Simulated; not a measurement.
Input file:

```
crystal:
  lattice:
    - [3.6470139091, 0.0, 0.0]
    - [-1.8235069546, 3.1584066933, 0.0]
    - [0.0, 0.0, 8.8972837569]
  atoms:
    - { symbol: Ta, position: [0.0, 0.0, 0.7883492145] }
    - { symbol: Ta, position: [0.0, 0.0, 0.2116507855] }
    - { symbol: O, position: [0.3333333333, 0.6666666667, 0.2484183148] }
    - { symbol: O, position: [0.6666666667, 0.3333333333, 0.2484183148] }
    - { symbol: O, position: [0.6666666667, 0.3333333333, 0.7515816852] }
    - { symbol: O, position: [0.3333333333, 0.6666666667, 0.7515816852] }
    - { symbol: O, position: [0.0, 0.0, 0.0] }
basis:
  ecutwfc: 420
kpoints:
  mp_grid: { grid: [12, 12, 4] }
hamiltonian:
  xc: pbe
scf:
  occupations: { method: gaussian, width: 0.02 }
output:
  forces: true
  stress: true
  eigenvalues: true
  write_density: true
  write_potential: true
  elf: true
  volumetric_format: npy
relax:
  adjacent_minimum: "off"
  f_tol: 0.01
  max_steps: 80
  cell: { stress_tol: 0.05 }
```

Run with:

```sh
dft run input.yaml --threads 1 --pin off --max-ram 2560MiB --backend cpu --events-out ev --progress --plain --runs-dir out
```

Below, planes, directions and counts refer to the conventional cell (a = 3.65 Å, b = 3.65 Å, c = 9.82 Å, α = 90.00°, β = 90.00°, γ = 120.00°).

The fields are those of the run's last geometry, not of the input's.

Space group P6/mmm; a structure generated by program, which may or may not match a known phase.

Method: DFT PBE, scalar-relativistic, plane waves, PAW.

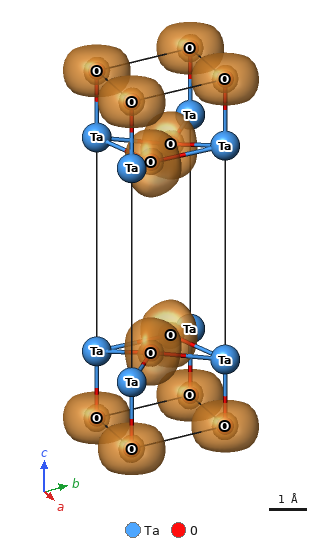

Ta$_{2}$O$_{5}$. Isosurface of the ELF at 0.7 (orange), seen slightly off an axis. Only the valence region is drawn (cores and ρ < 0.01 e/Å³ removed). Sticks mark near contacts.

In a PAW calculation such maps are meaningful between the atoms, not at the nuclei.

Where are the electrons localised?

The ELF exceeds this value in five regions wrapped around O (the valence shell of each), counted in one cell of 7 atoms. Any copies at cell faces, edges or corners count once. Profiles from the grid: Ta–O (1.88 Å): the ELF peaks at about 0.80 in the valence shell of O, 0.6 Å from its nucleus, and drops to about 0.25 between the two atoms (no localised pair shows between them). Ta–O (2.13 Å): the ELF peaks at about 0.85 in the valence shell of O, 0.6 Å from its nucleus, and is about 0.25 at the midpoint; no shared electron pair shows on this line.

Timing: the PBE cell relaxation behind this (7 atoms in its input) needed 15 min (wall time) on one thread of Intel Xeon at 2.5 GHz (Skylake/Cascade Lake), with a peak memory of 0.51 GiB. The host was shared, and the program was a development build.
